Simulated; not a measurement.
A series of calculations on Be16C

## 1. Relaxation

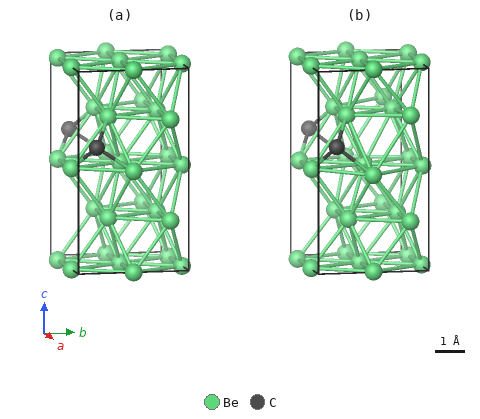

The structure of a defect cell of composition Be16C before (left) and after (right) a relaxation, at one scale.

A ball-and-stick model of the cell of the calculation (origin shifted), seen slightly off an axis.

It is an interstitial C in hcp Be. The run prepares the start of a later molecular dynamics calculation, from a guessed geometry.

These are results of DFT PBE, scalar-relativistic, plane waves, PAW, not measurements. (plane-wave cutoff 420 eV; k-point mesh 2 × 3 × 2; occupations fermi dirac; smearing width 0.1 eV; no spin polarisation; atoms relaxed in a fixed cell; force threshold 0.08 eV/Å; at most 25 steps)

What changed between the two?

The energy falls by 0.721 eV per cell of the calculation in 5 geometry steps. The largest force component goes from 1.6 to 0.042 eV/Å. The largest move is that of a Be atom, 0.16 Å roughly along [0 3 −1]. Largest moves by element: Be 0.16 Å, C 0.02 Å. The cell doesn't change. Among the contacts that change: Be–Be 2.229 → 2.478 Å, Be–Be 2.229 → 2.435 Å, Be–Be 2.290 → 2.488 Å, Be–Be 2.290 → 2.092 Å. Among the angles between lasting bonds that change: Be–C–Be 92.7° → 86.7°, Be–C–Be 91.9° → 86.7°, Be–C–Be 90.6° → 95.7°.

Limits of the set-up: the k-point mesh may be coarse for a cell with partly filled bands; the program's low-accuracy preset was used; the periodic images lie only 4.0 Å apart, so the values are limited by the cell's size.

## 2. Dynamics

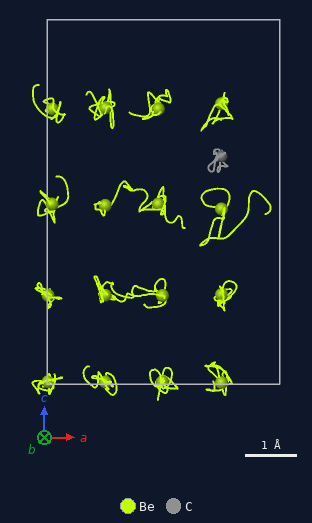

A Born-Oppenheimer molecular dynamics run of Be with an interstitial C (17 atoms in the cell), 300 fs long. Lines trace each atom's path, in the colour of its element; spheres stand at the starting positions. Seen along the b axis in the simulation cell.

Theory: DFT PBE, scalar-relativistic, plane waves, PAW. Settings: plane-wave cutoff 420 eV; k-point mesh 2 × 3 × 2; Fermi-Dirac smearing 0.1 eV; low-accuracy preset; Langevin thermostat (NVT); set temperature 1500 K; time step 1 fs; friction 0.01 per fs.

Input
```yaml
accuracy: low
crystal:
  lattice:
    - [-2.29, -3.966396, 0.0]
    - [3.435, -1.983198, 0.0]
    - [0.0, 0.0, 7.17686]
  atoms:
    - { symbol: Be, position: [0.75022099, 0.49915818, 0.00411745] }
    - { symbol: Be, position: [0.49594675, 0.33599879, 0.24338152] }
    - { symbol: Be, position: [0.75008966, 0.49505682, 0.48062841] }
    - { symbol: Be, position: [0.47856245, 0.32372943, 0.75508876] }
    - { symbol: Be, position: [0.49609703, -0.00205033, 0.00642853] }
    - { symbol: Be, position: [0.25022739, 0.83677905, 0.24385026] }
    - { symbol: Be, position: [0.47842825, 0.00951674, 0.49419554] }
    - { symbol: Be, position: [0.25009223, 0.79664214, 0.7586101] }
    - { symbol: Be, position: [0.25023582, 0.49788172, 0.00583965] }
    - { symbol: Be, position: [0.00442447, 0.33613276, 0.24340627] }
    - { symbol: Be, position: [0.25011553, 0.53748978, 0.49057523] }
    - { symbol: Be, position: [0.02178617, 0.32377846, 0.75510646] }
    - { symbol: Be, position: [0.00427611, -0.00211212, 0.00640575] }
    - { symbol: Be, position: [0.75023275, 0.83255294, 0.24581129] }
    - { symbol: Be, position: [0.02196293, 0.00957761, 0.4941754] }
    - { symbol: Be, position: [0.75010199, 0.83674779, 0.76974515] }
    - { symbol: C, position: [0.75020329, 0.16537873, 0.62487563] }
basis:
  ecutwfc: 420.0
kpoints:
  mp_grid: { grid: [2, 3, 2] }
hamiltonian:
  xc: pbe
scf:
  occupations: { method: fermi_dirac, width: 0.1 }
  lower_state_search: "off"
md:
  timestep: 1
  n_steps: 300
  ensemble: nvt_langevin
  temperature: 1500.0
  initial_velocities: maxwell_boltzmann
  seed: 804742
  friction: 0.01
```

Launched with:
```bash
dft run input.yaml --threads 1 --pin off --max-ram 3072MiB --backend cpu --events-out ev --progress --plain --runs-dir out
```

Question: How do the atoms move?

Answer: In the second half of the run the atoms are, in the root-mean-square, this far from where they began (common drift taken out): C 0.59 Å, Be 0.41 Å. Against the typical shortest distance between atoms in the first frame, about 2.1 Å these are large excursions, but over 300 fs one can't yet tell strong vibration from the start of diffusion. The mean temperature in the second half is 1445 K (standard deviation 358 K). The potential energy in the second half lies on average 191 meV per atom above the first frame.

Limits of the set-up: the k-point mesh may be coarse for a cell with partly filled bands; the program's low-accuracy preset was used; the periodic images lie only 4.0 Å apart, so the values are limited by the cell's size.

The run took 9.8 min on 1 thread of Arm Neoverse V1, with other jobs on the host, peak memory 0.33 GiB.

## 3. Dynamics

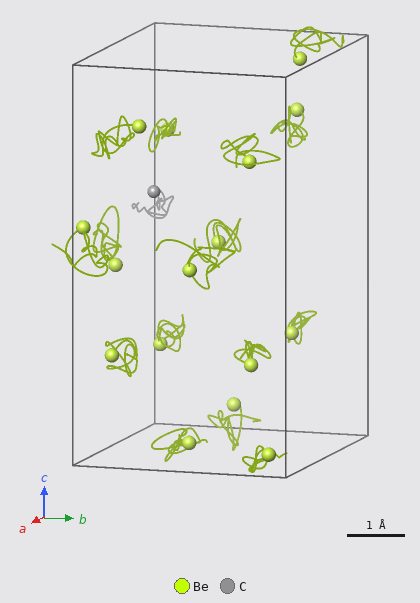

A Born-Oppenheimer molecular dynamics run of Be with an interstitial C (17 atoms in the cell), 300 fs long. It starts from the last geometry of an earlier run, with fresh velocities. Lines trace each atom's path, in the colour of its element; spheres stand at the starting positions. Seen slightly off an axis in the simulation cell.

Computed with DFT PBE, scalar-relativistic, plane waves, PAW. Set-up: plane-wave cutoff 420 eV; k-point mesh 2 × 3 × 2; Fermi-Dirac smearing 0.1 eV; low-accuracy preset; Nosé-Hoover thermostat (NVT); set temperature 2100 K; time step 1 fs; thermostat time 200.0 fs.

Q: Describe the motion.

A: In the second half of the run the atoms are, in the root-mean-square, this far from where they began (common drift taken out): Be 0.52 Å, C 0.44 Å. Against the typical shortest distance between atoms in the first frame, about 1.9 Å these are large excursions, but over 300 fs one can't yet tell strong vibration from the start of diffusion. The mean temperature in the second half is 2077 K (standard deviation 172 K). The potential energy in the second half lies on average 1.5 meV per atom above the first frame. The conserved quantity stays between −0.48 and 0.36 meV per atom of its start. A straight-line fit has a slope that amounts to +0.023 meV per atom over 300 fs (under 0.1 % of the mean kinetic energy), and the ripple about it is 0.5 % of the kinetic energy's fluctuation. With a drift under 2 % and a ripple under 7 %, the integration is accurate.

Limits of the set-up: the k-point mesh may be coarse for a cell with partly filled bands; the program's low-accuracy preset was used; the periodic images lie only 4.0 Å apart, so the values are limited by the cell's size.
